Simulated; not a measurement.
SiO2: geometry relaxation (part 2 of 2)

SiO2 (I-43m, 18 atoms in the cell); DFT, PBE, plane-wave PAW, default files, scalar-relativistic, frozen cores, no spin polarisation; cutoff 420 eV, 4×4×4 k-mesh, Fermi–Dirac smearing of 0.02 eV. It belongs to a series of runs on one base structure; here: volume scaled by 0.99, ions relaxed.

Geometry of the input (Å; fractional positions):
```
-4.4436  4.4436  4.4436
4.4436  -4.4436  4.4436
4.4436  4.4436  -4.4436
Si 0.5000  0.7500  0.2500
Si 0.7500  0.5000  0.2500
Si 0.2500  0.7500  0.5000
Si 0.2500  0.5000  0.7500
Si 0.5000  0.2500  0.7500
Si 0.7500  0.2500  0.5000
O  0.6788  0.3863  -0.0000
O  0.2924  0.6137  0.6137
O  0.6788  -0.0000  0.3863
O  0.3863  0.6788  0.0000
O  -0.0000  0.6788  0.3863
O  0.6137  0.2924  0.6137
O  0.6137  0.6137  0.2924
O  0.0000  0.3863  0.6788
O  0.3863  0.0000  0.6788
O  0.3212  0.3212  0.7076
O  0.7076  0.3212  0.3212
O  0.3212  0.7076  0.3212
```

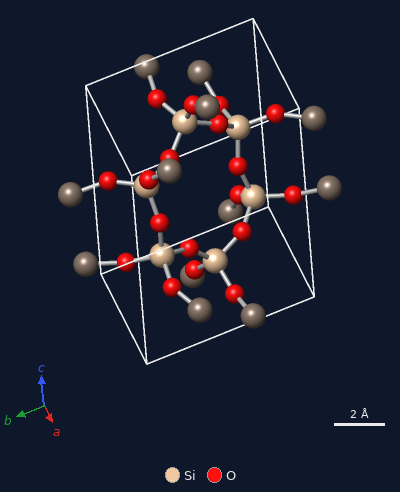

Figure 1. The geometry at step 2 of the log (ball-and-stick view of the cell of the calculation, seen at an oblique angle; neighbours outside the cell are drawn fainter).

## Output, continued
```
--- PAW observables at the nuclei: V_zz in 10²¹ V/m², potentials from the cell's mean, atoms counted from 1 ---
  atom   1  Si V_zz =    -0.648422   η = 0.0000   by run symmetry: allowed
            electrostatic potential = -1350.876175 V   contact ρ = none
  atom   2  Si V_zz =    -0.648422   η = 0.0000   by run symmetry: allowed
            electrostatic potential = -1350.876175 V   contact ρ = none
  atom   3  Si V_zz =    -0.648422   η = 0.0000   by run symmetry: allowed
            electrostatic potential = -1350.876175 V   contact ρ = none
  atom   4  Si V_zz =    -0.648422   η = 0.0000   by run symmetry: allowed
            electrostatic potential = -1350.876175 V   contact ρ = none
  atom   5  Si V_zz =    -0.648422   η = 0.0000   by run symmetry: allowed
            electrostatic potential = -1350.876175 V   contact ρ = none
  atom   6  Si V_zz =    -0.648422   η = 0.0000   by run symmetry: allowed
            electrostatic potential = -1350.876175 V   contact ρ = none
  atom   7  O  V_zz =   +10.267173   η = 0.1367   by run symmetry: allowed   C_q = -6.3505 MHz
            electrostatic potential = -615.424702 V   contact ρ = none
  atom   8  O  V_zz =   +10.267173   η = 0.1367   by run symmetry: allowed   C_q = -6.3505 MHz
            electrostatic potential = -615.424702 V   contact ρ = none
  atom   9  O  V_zz =   +10.267173   η = 0.1367   by run symmetry: allowed   C_q = -6.3505 MHz
            electrostatic potential = -615.424702 V   contact ρ = none
  atom  10  O  V_zz =   +10.267173   η = 0.1367   by run symmetry: allowed   C_q = -6.3505 MHz
            electrostatic potential = -615.424702 V   contact ρ = none
  atom  11  O  V_zz =   +10.267173   η = 0.1367   by run symmetry: allowed   C_q = -6.3505 MHz
            electrostatic potential = -615.424702 V   contact ρ = none
  atom  12  O  V_zz =   +10.267173   η = 0.1367   by run symmetry: allowed   C_q = -6.3505 MHz
            electrostatic potential = -615.424702 V   contact ρ = none
  atom  13  O  V_zz =   +10.267173   η = 0.1367   by run symmetry: allowed   C_q = -6.3505 MHz
            electrostatic potential = -615.424702 V   contact ρ = none
  atom  14  O  V_zz =   +10.267173   η = 0.1367   by run symmetry: allowed   C_q = -6.3505 MHz
            electrostatic potential = -615.424702 V   contact ρ = none
  atom  15  O  V_zz =   +10.267173   η = 0.1367   by run symmetry: allowed   C_q = -6.3505 MHz
            electrostatic potential = -615.424702 V   contact ρ = none
  atom  16  O  V_zz =   +10.267173   η = 0.1367   by run symmetry: allowed   C_q = -6.3505 MHz
            electrostatic potential = -615.424702 V   contact ρ = none
  atom  17  O  V_zz =   +10.267173   η = 0.1367   by run symmetry: allowed   C_q = -6.3505 MHz
            electrostatic potential = -615.424702 V   contact ρ = none
  atom  18  O  V_zz =   +10.267173   η = 0.1367   by run symmetry: allowed   C_q = -6.3505 MHz
            electrostatic potential = -615.424702 V   contact ρ = none
--- Band table (eV; the first three rows and the last of 8) ---
  k-point 0: bands = ["-20.2355", "-19.3460", "-19.3460", "-19.3460", "-18.9022", "-18.9022", "-18.2495", "-18.2495", "-18.2495", "-18.2375", "-18.2375", "-18.2375", "-9.3201", "-9.3201", "-8.4364", "-8.4364", "-8.4364", "-6.4170", "-6.4170", "-6.4170", "-6.3797", "-6.3797", "-6.3797", "-5.3507", "-4.2678", "-4.2678", "-3.7668", "-3.5985", "-3.5985", "-3.5985", "-2.8658", "-2.8658", "-2.8658", "-2.8073", "-2.8073", "-2.4911", "-2.4911", "-2.4911", "-2.3993", "-2.3993", "-2.3993", "-1.7430", "-1.7430", "-1.7430", "-1.3372", "-1.3372", "-1.3372", "-1.1531", "4.5702", "7.6164", "7.6164", "7.6164", "7.7289", "7.9035", "7.9035", "7.9035", "8.4819", "8.4819", "8.7662", "8.7662", "8.7662", "9.0680", "9.3499", "9.3499", "9.3499", "10.2233"]
  k-point 1: bands = ["-20.1586", "-19.5755", "-19.3630", "-19.3486", "-18.8718", "-18.7314", "-18.2540", "-18.2521", "-18.2515", "-18.2437", "-18.2407", "-18.2340", "-9.6482", "-9.3787", "-8.4748", "-8.3843", "-7.9264", "-6.5566", "-6.5150", "-6.4772", "-6.3293", "-6.2718", "-6.1793", "-5.4816", "-4.2988", "-4.2194", "-3.8366", "-3.6043", "-3.5721", "-3.4985", "-3.0494", "-2.8627", "-2.8336", "-2.8106", "-2.7897", "-2.5037", "-2.4868", "-2.4643", "-2.4525", "-2.3953", "-2.3847", "-1.8236", "-1.7986", "-1.6964", "-1.3792", "-1.3544", "-1.3238", "-1.1180", "4.9386", "7.0117", "7.4668", "7.6491", "7.6676", "7.8984", "7.9407", "8.2514", "8.5071", "8.5716", "8.6633", "8.8001", "8.9523", "9.1347", "9.2251", "9.2852", "9.6995", "10.2993"]
  k-point 2: bands = ["-20.0036", "-19.8271", "-19.3783", "-19.3511", "-18.8420", "-18.6139", "-18.2650", "-18.2605", "-18.2549", "-18.2421", "-18.2404", "-18.2316", "-9.8565", "-9.4307", "-8.5115", "-8.3398", "-7.4020", "-6.8287", "-6.5602", "-6.4922", "-6.2809", "-6.2164", "-5.8699", "-5.7662", "-4.3266", "-4.1517", "-3.9135", "-3.6231", "-3.5202", "-3.3847", "-3.2515", "-2.8457", "-2.8236", "-2.7946", "-2.7217", "-2.5777", "-2.5544", "-2.5155", "-2.4587", "-2.3737", "-2.2733", "-1.9152", "-1.8783", "-1.6578", "-1.3973", "-1.3628", "-1.3132", "-1.1051", "5.7517", "6.0155", "7.3741", "7.6029", "7.7059", "7.8749", "8.1651", "8.2810", "8.4365", "8.5650", "8.6220", "9.0895", "9.1866", "9.2204", "9.5597", "9.5869", "9.7341", "9.9583"]
  k-point 7: bands = ["-19.8423", "-19.8423", "-19.3563", "-19.3563", "-19.3563", "-18.3001", "-18.2471", "-18.2471", "-18.2471", "-18.2249", "-18.2249", "-18.2249", "-10.5209", "-8.5933", "-8.5933", "-8.5933", "-6.8495", "-6.8495", "-6.4429", "-6.4429", "-6.4429", "-6.0319", "-6.0319", "-6.0319", "-4.5464", "-3.8581", "-3.8581", "-3.4312", "-3.4031", "-3.4031", "-3.4031", "-2.8914", "-2.8914", "-2.8914", "-2.7083", "-2.7083", "-2.7083", "-2.5055", "-2.5055", "-2.5055", "-2.0962", "-2.0962", "-2.0962", "-1.6445", "-1.6445", "-1.0828", "-1.0828", "-1.0828", "6.5800", "6.5800", "6.7177", "7.1554", "7.1554", "7.1554", "8.6666", "8.6666", "8.6666", "9.3321", "9.3321", "9.3321", "9.4525", "9.4525", "9.6881", "9.6881", "9.6881", "9.8949"]
--- Relaxed structure (3 steps of the walk, 3 accepted, 0 SCFs on fresh bases) ---
  F+E_penalty+E_count = -10644.51198849 eV   max|allowed force component| = 1.929e-2 eV/Å
  atoms:
    - { symbol: Si, position: [0.4999999999999999, 0.7499999999999998, 0.24999999999999997] }
    - { symbol: Si, position: [0.7499999999999998, 0.4999999999999999, 0.24999999999999997] }
    - { symbol: Si, position: [0.25000000000000006, 0.7499999999999999, 0.49999999999999994] }
    - { symbol: Si, position: [0.24999999999999994, 0.5, 0.75] }
    - { symbol: Si, position: [0.5, 0.24999999999999994, 0.75] }
    - { symbol: Si, position: [0.7499999999999999, 0.25000000000000006, 0.49999999999999994] }
    - { symbol: O, position: [0.6813312063730744, 0.388357958007569, 0.0] }
    - { symbol: O, position: [0.2929732483655054, 0.6116420419924309, 0.6116420419924309] }
    - { symbol: O, position: [0.6813312063730744, 0.0, 0.388357958007569] }
    - { symbol: O, position: [0.388357958007569, 0.6813312063730744, 0.0] }
    - { symbol: O, position: [0.0, 0.6813312063730744, 0.388357958007569] }
    - { symbol: O, position: [0.6116420419924309, 0.2929732483655054, 0.6116420419924309] }
    - { symbol: O, position: [0.6116420419924309, 0.6116420419924309, 0.2929732483655054] }
    - { symbol: O, position: [0.0, 0.388357958007569, 0.6813312063730744] }
    - { symbol: O, position: [0.388357958007569, 0.0, 0.6813312063730744] }
    - { symbol: O, position: [0.31866879362692546, 0.31866879362692546, 0.7070267516344946] }
    - { symbol: O, position: [0.7070267516344946, 0.31866879362692546, 0.31866879362692546] }
    - { symbol: O, position: [0.31866879362692546, 0.7070267516344946, 0.31866879362692546] }
--- Löwdin populations: 18 sites ---
  site symbol       q [e]
     0     Si      2.1895
     1     Si      2.1895
     2     Si      2.1895
     3     Si      2.1895
     4     Si      2.1895
     5     Si      2.1895
     6      O      6.7954
     7      O      6.7954
     8      O      6.7954
     9      O      6.7954
    10      O      6.7954
    11      O      6.7954
    12      O      6.7954
    13      O      6.7954
    14      O      6.7954
    15      O      6.7954
    16      O      6.7954
    17      O      6.7954
  spilling = 0.013735 (of n_electrons = 96.000000)
```

## Trajectory as extended XYZ (Å, eV, eV/Å), 3 frames, from step=1 to step=3
```
18
Lattice="-4.4436 4.4436 4.4436 4.4436 -4.4436 4.4436 4.4436 4.4436 -4.4436" Properties=species:S:1:pos:R:3:forces:R:3 step=1 energy=-10644.50347
Si    2.2218    0.0000    4.4436    0.0000   0.0000   0.0000
Si    0.0000    2.2218    4.4436    0.0000   0.0000   0.0000
Si    4.4436    0.0000    2.2218    0.0000   0.0000   0.0000
Si    4.4436    2.2218    0.0000    0.0000   0.0000   0.0000
Si    2.2218    4.4436    0.0000    0.0000   0.0000   0.0000
Si    0.0000    4.4436    2.2218    0.0000   0.0000   0.0000
O    -1.2995    1.2995    4.7331   -0.0436   0.0436   0.0585
O     4.1541    1.2995    1.2995   -0.0585   0.0436   0.0436
O    -1.2995    4.7331    1.2995   -0.0436   0.0585   0.0436
O     1.2995   -1.2995    4.7331    0.0436  -0.0436   0.0585
O     4.7331   -1.2995    1.2995    0.0585  -0.0436   0.0436
O     1.2995    4.1541    1.2995    0.0436  -0.0585   0.0436
O     1.2995    1.2995    4.1541    0.0436   0.0436  -0.0585
O     4.7331    1.2995   -1.2995    0.0585   0.0436  -0.0436
O     1.2995    4.7331   -1.2995    0.0436   0.0585  -0.0436
O     3.1441    3.1441   -0.2895   -0.0436  -0.0436  -0.0585
O    -0.2895    3.1441    3.1441   -0.0585  -0.0436  -0.0436
O     3.1441   -0.2895    3.1441   -0.0436  -0.0585  -0.0436
18
Lattice="-4.4436 4.4436 4.4436 4.4436 -4.4436 4.4436 4.4436 4.4436 -4.4436" Properties=species:S:1:pos:R:3:forces:R:3 step=2 energy=-10644.50534
Si    2.2218    0.0000    4.4436    0.0000   0.0000   0.0000
Si    0.0000    2.2218    4.4436    0.0000   0.0000   0.0000
Si    4.4436    0.0000    2.2218    0.0000   0.0000   0.0000
Si    4.4436    2.2218    0.0000    0.0000   0.0000   0.0000
Si    2.2218    4.4436    0.0000    0.0000   0.0000   0.0000
Si    0.0000    4.4436    2.2218    0.0000   0.0000   0.0000
O    -1.3000    1.3000    4.7351   -0.0343   0.0343   0.0522
O     4.1520    1.3000    1.3000   -0.0522   0.0343   0.0343
O    -1.3000    4.7351    1.3000   -0.0343   0.0522   0.0343
O     1.3000   -1.3000    4.7351    0.0343  -0.0343   0.0522
O     4.7351   -1.3000    1.3000    0.0522  -0.0343   0.0343
O     1.3000    4.1520    1.3000    0.0343  -0.0522   0.0343
O     1.3000    1.3000    4.1520    0.0343   0.0343  -0.0522
O     4.7351    1.3000   -1.3000    0.0522   0.0343  -0.0343
O     1.3000    4.7351   -1.3000    0.0343   0.0522  -0.0343
O     3.1435    3.1435   -0.2915   -0.0343  -0.0343  -0.0522
O    -0.2915    3.1435    3.1435   -0.0522  -0.0343  -0.0343
O     3.1435   -0.2915    3.1435   -0.0343  -0.0522  -0.0343
18
Lattice="-4.4436 4.4436 4.4436 4.4436 -4.4436 4.4436 4.4436 4.4436 -4.4436" Properties=species:S:1:pos:R:3:forces:R:3 step=3 energy=-10644.51199
Si    2.2218    0.0000    4.4436    0.0000   0.0000   0.0000
Si    0.0000    2.2218    4.4436    0.0000   0.0000   0.0000
Si    4.4436    0.0000    2.2218    0.0000   0.0000   0.0000
Si    4.4436    2.2218    0.0000    0.0000   0.0000   0.0000
Si    2.2218    4.4436    0.0000    0.0000   0.0000   0.0000
Si    0.0000    4.4436    2.2218    0.0000   0.0000   0.0000
O    -1.3018    1.3018    4.7532    0.0193  -0.0193   0.0047
O     4.1339    1.3018    1.3018   -0.0047  -0.0193  -0.0193
O    -1.3018    4.7532    1.3018    0.0193   0.0047  -0.0193
O     1.3018   -1.3018    4.7532   -0.0193   0.0193   0.0047
O     4.7532   -1.3018    1.3018    0.0047   0.0193  -0.0193
O     1.3018    4.1339    1.3018   -0.0193  -0.0047  -0.0193
O     1.3018    1.3018    4.1339   -0.0193  -0.0193  -0.0047
O     4.7532    1.3018   -1.3018    0.0047  -0.0193   0.0193
O     1.3018    4.7532   -1.3018   -0.0193   0.0047   0.0193
O     3.1417    3.1417   -0.3097    0.0193   0.0193  -0.0047
O    -0.3097    3.1417    3.1417   -0.0047   0.0193   0.0193
O     3.1417   -0.3097    3.1417    0.0193  -0.0047   0.0193
```

## Summary

| quantity | value |
| --- | --- |
| outcome | converged |
| space group (tolerance 0.01 Å) | I-43m (217) |
| electrons treated | 96 |
| free energy | −10644.5120 eV |
| Fermi energy | 1.775 eV |
| gap on the k-point mesh | 5.65 eV |
| pressure | −0.08 GPa |
| final volume | 350.96 Å³ |
| field gradient V_zz (10²¹ V/m²) | Si −0.65, Si −0.65, Si −0.65, Si −0.65, Si −0.65, Si −0.65, O 10.27, O 10.27 (the first 8 of 18 sites) |
| largest force (length of the vector) at the end, held atoms and coordinates included | 0.028 eV/Å |
| final cell | a = 7.697 Å, b = 7.697 Å, c = 7.697 Å, α = 109.47°, β = 109.47°, γ = 109.47° |
| wall time | 20 s |
| peak memory | 0.64 GiB |

## Notes

Warnings of the run: the SCF threshold is looser than advised for the printed stress.

Hardware used: one thread of AMD EPYC 9R14 (Zen 4). The host was shared, and the program was a development build.
